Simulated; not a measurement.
# What a change does: single-point calculation on Co

System: Co (Fd-3m, 2 atoms in the cell).
Method of the first run: DFT, r2SCAN0, plane waves (500 eV) with PAW, scalar-relativistic, no spin polarisation.

The geometry comes from this level: r2SCAN. Text and figures count atoms from 1; the logs count them from 0 in places.

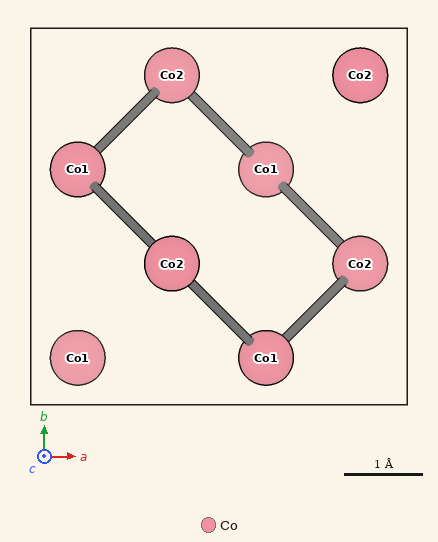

Figure 1. The structure (ball-and-stick view of the cell 4 times as large as that of the calculation, set on its symmetry axes, along the c axis; atoms are numbered from 1 in the order of the input). Near neighbours in the crystal (not all of them lie inside the picture): Co has 4 Co at 2.10 Å.

## Input, the first run
```yaml
crystal:
  lattice:
    - [0.0, 2.4267328976, 2.4267328976]
    - [2.4267328976, 0.0, 2.4267328976]
    - [2.4267328976, 2.4267328976, 0.0]
  atoms:
    - { symbol: Co, position: [0.125, 0.125, 0.125] }
    - { symbol: Co, position: [0.875, 0.875, 0.875] }
hamiltonian:
  xc: r2scan0
  pseudopotentials:
    kind: paw
    paw:
      Co: "pseudopotentials/Co.paw"
basis:
  ecutwfc: 500
  fft_grid_basis: typed
kpoints:
  mp_grid: { grid: [6, 6, 6], shift: [0, 0, 0] }
magnetization:
  spin_polarized: false
scf:
  occupations: { method: fermi_dirac, width: 0.1 }
```

Launched with:
```bash
dft run input.yaml --threads 4 --pin off --max-ram 8192MiB --backend cpu --events-out ev --progress --plain --runs-dir out
```

Hardware: 4 threads of Intel Xeon (Granite Rapids), 64 GiB of memory available, shared host.

## Output, shortened to warnings, some set-up lines, iterations and results (the first run)
```
Basis set: ecut = 500 eV, 725 PW (Γ), exchange–correlation on 108×108×108 points (64 copies of the dense FFT grid, shifted against one another)
Symmetry: 48 space group operations
k-points: 16 of 216
Initial density: superposition of atomic densities (neutral atoms: chi_scale 0, normalization atom), corrected by the library's trained network
[...]
SCF iter   1: F=—  HF=-10259.683485 eV  |F-HF|=—  |Δ(HF+E_count)|=         —  Δρ=2.22e-2  dr2=8.49e-2  dr2_τ=5.55e-2  ethr=1.77e-3  ⟨swp⟩=6.7  Hψ=1477  notcnv=0
SCF iter   2: F=—  HF=-10259.766357 eV  |F-HF|=—  |Δ(HF+E_count)|=   8.29e-2  Δρ=8.52e-3  dr2=1.68e-2  dr2_τ=1.41e-3  ethr=2.50e-4  ⟨swp⟩=3.4  Hψ=730  notcnv=0  defer=1
SCF iter   3: F=—  HF=-10259.763963 eV  |F-HF|=—  |Δ(HF+E_count)|=   2.39e-3  Δρ=2.65e-3  dr2=2.41e-3  dr2_τ=1.26e-4  ethr=4.94e-5  ⟨swp⟩=3.2  Hψ=838  notcnv=0
SCF iter   4: F=—  HF=-10259.764391 eV  |F-HF|=—  |Δ(HF+E_count)|=   4.28e-4  Δρ=4.67e-3  dr2=2.45e-3  dr2_τ=5.30e-5  ethr=7.10e-6  ⟨swp⟩=4.2  Hψ=1019  notcnv=0
SCF iter   5: F=—  HF=-10259.765195 eV  |F-HF|=—  |Δ(HF+E_count)|=   8.04e-4  Δρ=2.41e-3  dr2=1.46e-3  dr2_τ=3.82e-5  ethr=7.10e-6  ⟨swp⟩=3.9  Hψ=869  notcnv=0
[... 67 lines ...]
SCF iter   7: F=-10251.642754 eV  HF=-10251.642754 eV  |F-HF|=1.85e-9  |Δ(HF+E_count)|=   6.01e-8  Δρ=2.19e-5  dr2=1.43e-7  dr2_τ=1.65e-9  ethr=4.73e-11  ⟨swp⟩=4.0  Hψ=1031  …
SCF 10 stopped early in 7 iterations: F = -10251.642754 eV  dr2 = 1.43e-7
SCF iter   1: F=—  HF=-10251.642753 eV  |F-HF|=—  |Δ(HF+E_count)|=         —  Δρ=1.58e-5  dr2=4.79e-8  dr2_τ=1.66e-9  ethr=2.61e-8  ⟨swp⟩=3.1  Hψ=716  notcnv=0
SCF iter   2: F=-10251.642753 eV  HF=-10251.642753 eV  |F-HF|=8.62e-10  |Δ(HF+E_count)|=   4.45e-8  Δρ=3.82e-6  dr2=3.16e-8  dr2_τ=2.48e-10  ethr=4.15e-12  ⟨swp⟩=2.1  Hψ=1835 …
SCF 11 converged in 2 iterations: F = -10251.642753 eV  dr2 = 3.16e-8
hybrid outer 10: dexx = +7.400e-8 eV, tail = 8.39e-8 eV, Δε = 5.29e-4 eV (about 2.46e-4 eV left of the loop's levels)
hybrid SCF converged: 10 outer / 55 inner (+11 warm-up), last move |dexx| = 7.40e-8 eV, tail = 8.39e-8 eV
Stability not checked: this state was not tested for a lower state beside it, because the functional holds exact exchange (a hybrid, or Hartree-Fock), whose exchange loop this test does not read (fock_operator; see scf.lower_state_search)
Free energy (F): -10251.642753 eV
Frozen-core exchange: fock
Harris-Foulkes:  -10251.642753 eV  (|F-HF|=8.62e-10)
Internal energy: -10251.625925 eV  (E = F + TS)
E sigma→0 (E₀):  -10251.634339 eV
Entropy (-TS):   -0.016828 eV (-8.414 meV/atom)
Fermi energy:    12.969057 eV
--- Per-component energies (eV) ---
  E_band       = -818.385209
  E_kinetic    = 919.880069
  E_local      = -7132.534993  (includes V_loc(G=0)·N_el)
  E_nonlocal   = 929.046856
  E_hartree    = 3022.235466
  E_xc         = -241.120054
  E_vxc        = -347.099041  (∫ρ·V_xc dr)
  E_exx        = -180.081313  (= α·E_x^exact, valence–valence)
  E_paw        = -2949.428965  (= ΣΔE_a)
  E_vpaw       = -892.344616  (= ΣTr[D̂ρ^β])
  E_aug_tail   = 0.000064  (compensation charges beyond the density's cutoff)
  E_vtau       = 20.359919  (kinetic-family band-sum trace: ∫τ·v_τ [+ j·A + Jᵃ·Aᵃ] dr)
  E_ewald      = -4618.791555
  E_core_change = -0.831500  (= ΣΔE_core)
  E_smearing   = -0.016828  (= −TS)
  E_closure    = -0.000000  (closes the sum)
  Σ components = -10251.642753   (vs F -10251.642753, Δ=0.00e0)
  guard bands above this table: 1 of the run's 21 bands, where the rule asks 2: the bands that hold charge and the lowest empty level above them stay in the table. The solve was not asked for them (output.publish_guard_bands: true or output.eigenvalues: true publishes all)
```

The second run used a changed input.

## The two runs side by side

| quantity | the first run | the second run |
| --- | --- | --- |
| outcome | converged | converged |
| free energy per atom (eV) | −5125.8214 | −5129.8820 |
| energy per atom, smearing taken to zero (eV) | −5125.8172 | −5129.8520 |
| SCF iterations | 66 | 9 |
| irreducible k-points | 16 | 16 |
| plane waves at Γ | 725 | 725 |

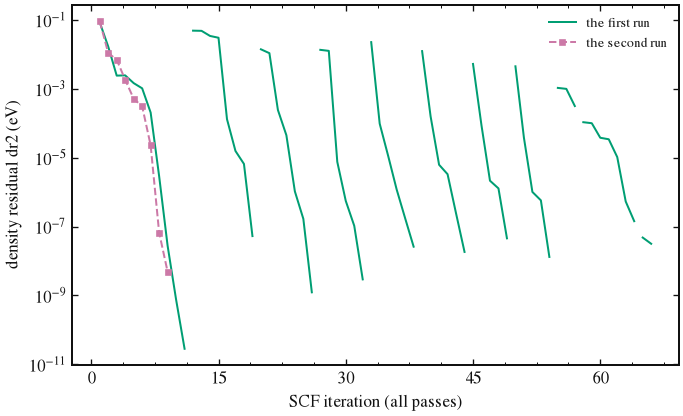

Figure 2. Convergence of the two runs: density residual dr2 against the SCF iteration. A break in a curve parts two SCF passes. The first run takes 66 iterations in all, and the second run takes 9.

What was changed in the input?

The change (lines with − go, lines with + come):
```diff
-  xc: r2scan0
+  xc: r2scan
```

The total energies belong to different methods, so their difference says nothing on which is more stable or more accurate. The functional changes from r2scan0 to r2SCAN. The SCF takes 9 iterations against 66.

## Output, shortened to warnings, some set-up lines, iterations and results (the second run)
```
Basis set: ecut = 500 eV, 725 PW (Γ), exchange–correlation on 108×108×108 points (64 copies of the dense FFT grid, shifted against one another)
Symmetry: 48 space group operations
k-points: 16 of 216
Initial density: superposition of atomic densities (neutral atoms: chi_scale 0, normalization atom), corrected by the library's trained network
[...]
SCF iter   1: F=—  HF=-10259.682707 eV  |F-HF|=—  |Δ(HF+E_count)|=         —  Δρ=2.31e-2  dr2=9.10e-2  dr2_τ=5.51e-2  ethr=1.77e-3  ⟨swp⟩=5.9  Hψ=1318  notcnv=0
SCF iter   2: F=—  HF=-10259.766128 eV  |F-HF|=—  |Δ(HF+E_count)|=   8.34e-2  Δρ=6.74e-3  dr2=1.09e-2  dr2_τ=1.38e-3  ethr=2.68e-4  ⟨swp⟩=2.6  Hψ=719  notcnv=0
SCF iter   3: F=—  HF=-10259.764403 eV  |F-HF|=—  |Δ(HF+E_count)|=   1.72e-3  Δρ=5.20e-3  dr2=6.99e-3  dr2_τ=1.01e-4  ethr=3.20e-5  ⟨swp⟩=2.0  Hψ=530  notcnv=0
SCF iter   4: F=—  HF=-10259.763522 eV  |F-HF|=—  |Δ(HF+E_count)|=   8.82e-4  Δρ=4.12e-3  dr2=1.83e-3  dr2_τ=3.44e-5  ethr=2.06e-5  ⟨swp⟩=2.0  Hψ=478  notcnv=0
SCF iter   5: F=—  HF=-10259.764134 eV  |F-HF|=—  |Δ(HF+E_count)|=   6.13e-4  Δρ=1.23e-3  dr2=5.14e-4  dr2_τ=4.93e-5  ethr=5.38e-6  ⟨swp⟩=2.0  Hψ=484  notcnv=0
SCF iter   6: F=—  HF=-10259.764115 eV  |F-HF|=—  |Δ(HF+E_count)|=   1.97e-5  Δρ=1.11e-3  dr2=3.10e-4  dr2_τ=3.17e-6  ethr=1.51e-6  ⟨swp⟩=1.0  Hψ=336  notcnv=0
SCF iter   7: F=—  HF=-10259.764072 eV  |F-HF|=—  |Δ(HF+E_count)|=   4.22e-5  Δρ=2.95e-4  dr2=2.28e-5  dr2_τ=6.77e-7  ethr=9.11e-7  ⟨swp⟩=2.1  Hψ=435  notcnv=0
SCF iter   8: F=—  HF=-10259.764075 eV  |F-HF|=—  |Δ(HF+E_count)|=   2.06e-6  Δρ=2.06e-5  dr2=6.71e-8  dr2_τ=4.06e-9  ethr=2.94e-10  ⟨swp⟩=2.6  Hψ=1137  notcnv=0
SCF iter   9: F=-10259.764075 eV  HF=-10259.764075 eV  |F-HF|=4.31e-10  |Δ(HF+E_count)|=   8.07e-8  Δρ=5.67e-6  dr2=4.86e-9  dr2_τ=1.18e-10  ethr=1.97e-10  ⟨swp⟩=1.0  Hψ=893  …
SCF 1 converged in 9 iterations: F = -10259.764075 eV  dr2 = 4.86e-9
SCF converged after 9 iterations
Free energy (F): -10259.764075 eV
Harris-Foulkes:  -10259.764075 eV  (|F-HF|=4.31e-10)
Internal energy: -10259.643789 eV  (E = F + TS)
E sigma→0 (E₀):  -10259.703932 eV
Entropy (-TS):   -0.120286 eV (-60.143 meV/atom)
Fermi energy:    13.073496 eV
--- Per-component energies (eV) ---
  E_band       = -723.833823
  E_kinetic    = 916.550471
  E_local      = -7113.571621  (includes V_loc(G=0)·N_el)
  E_nonlocal   = 918.929276
  E_hartree    = 3006.931243
  E_xc         = -313.859674
  E_vxc        = -457.923163  (∫ρ·V_xc dr)
  E_paw        = -3055.241582  (= ΣΔE_a)
  E_vpaw       = -1031.159369  (= ΣTr[D̂ρ^β])
  E_aug_tail   = 0.000066  (compensation charges beyond the density's cutoff)
  E_vtau       = 29.471255  (kinetic-family band-sum trace: ∫τ·v_τ [+ j·A + Jᵃ·Aᵃ] dr)
  E_ewald      = -4618.791555
  E_core_change = -0.590412  (= ΣΔE_core)
  E_smearing   = -0.120286  (= −TS)
  E_closure    = 0.000000  (closes the sum)
  Σ components = -10259.764075   (vs F -10259.764075, Δ=0.00e0)
```

For both runs: The run has no spin polarisation, so a magnetic state may lie lower.

Timing: of two timed runs behind this (inputs of 2 atoms), the shorter took 0.44 s of wall time and the longer 8.2 s, on 4 threads of Intel Xeon 6975P-C (Granite Rapids). The machines were shared with other jobs. The program was a development build.
